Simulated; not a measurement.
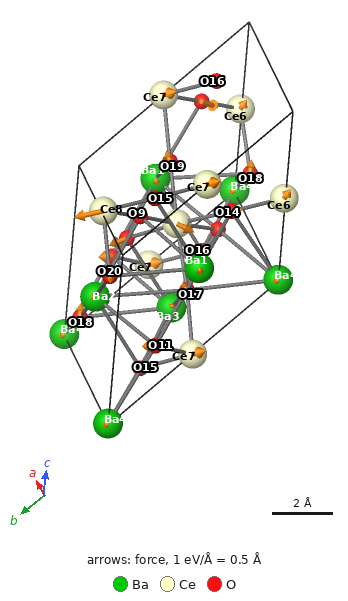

Starting geometry of solid BaCeO3 (a generated structure, set up in P1) with the computed forces as orange arrows. The picture is a ball-and-stick view of the cell of the calculation, seen from a free direction.

These are results of an electronic-structure code, DFT PBE+U, scalar-relativistic, plane waves, PAW, not measurements. Settings: plane-wave cutoff 420 eV; k-point mesh 2 × 2 × 2; occupations gaussian; smearing width 0.02 eV; mesh shifted by (0.5, 0.5, 0.5); U Ce 4.5, O 6.5 eV; no spin polarisation; atoms relaxed in a fixed cell; force threshold 0.03 eV/Å; at most 25 steps.

### Is this structure relaxed? If not, where do the atoms go?

It isn't relaxed: the largest force vector, on an O atom, is 2.09 eV/Å. The final displacements have little in common with the starting forces (cosine between the two patterns 0.14). The largest move is that of an O atom, 0.53 Å roughly along [−3 −1 −2]. By element the largest moves are O 0.53 Å, Ba 0.33 Å, Ce 0.10 Å. The cell stays as it was. Some distances before and after: Ba–O 3.217 → 3.879 Å, Ba–O 3.243 → 3.879 Å, Ba–O 3.223 → 3.824 Å, Ba–O 3.248 → 2.709 Å. Bond angles that change, for instance: Ce–O–Ce 178.2° → 153.2°, Ce–O–Ce 179.0° → 154.5°, Ce–O–Ce 177.4° → 153.3°. The space group stays P1 (No. 1). Over 9 accepted moves (12 points after the start) the energy falls by 1.518 eV per cell of the calculation. Largest force component: 2.1 eV/Å at the start, 0.0026 eV/Å at the end. The line search rejected the trial steps at points 1, 8 of the run, counted from 0. 1 step only repeated the SCF at the same geometry. Cost: 32 s on 8 threads of Intel(R) Xeon(R) 6975P-C (Granite Rapids), with other jobs on the host, peak memory 1.3 GiB.
